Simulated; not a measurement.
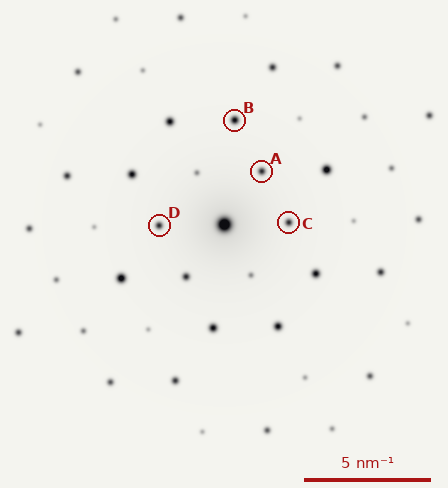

Simulated selected-area electron diffraction pattern (200 kV, kinematic approximation, thin crystal, B = 0.8 Å² for all atoms). The zone axis points towards the electron source and the pattern is seen from the source side.

ThS2, space group Pnma (No. 62), a = 7.289 Å, b = 4.310 Å, c = 8.646 Å. Structure: coordinates from a relaxation with DFT r2SCAN, scalar-relativistic, plane waves, PAW.

```cif
data_structure
_symmetry_space_group_name_H-M 'Pnma'
_symmetry_Int_Tables_number 62
_cell_length_a 7.2887
_cell_length_b 4.3099
_cell_length_c 8.6464
_cell_angle_alpha 90.000
_cell_angle_beta 90.000
_cell_angle_gamma 90.000
_cell_volume 271.61
loop_
_atom_site_label
_atom_site_type_symbol
_atom_site_symmetry_multiplicity
_atom_site_Wyckoff_symbol
_atom_site_fract_x
_atom_site_fract_y
_atom_site_fract_z
_atom_site_occupancy
Th1 Th 4 c 0.75009 0.25000 0.61640 1
S1 S 4 c 0.63945 0.25000 0.92880 1
S2 S 4 c 0.52735 0.25000 0.33528 1
```

Spot A is indexed 0 -1 -1 and spot B 0 -1 -3.

> What are the indices of the remaining marked spots?

C = 2A − B = 0 -1 1 (d = 3.857 Å). D = −2A + B = 0 1 -1 (d = 3.857 Å).

> Find the zone axis.

The cross product of A and B is parallel to [100]; every spot obeys hu + kv + lw = 0.

> What are the spacings of A and B and the angle between them?

d(A) = 3.857 Å, d(B) = 2.396 Å, and the angle is 29.7°.

The r2SCAN elastic-constant run behind this (12 atoms in its input) took 8.2 min (wall time) on 8 threads (processor not recorded). The program was a development build.
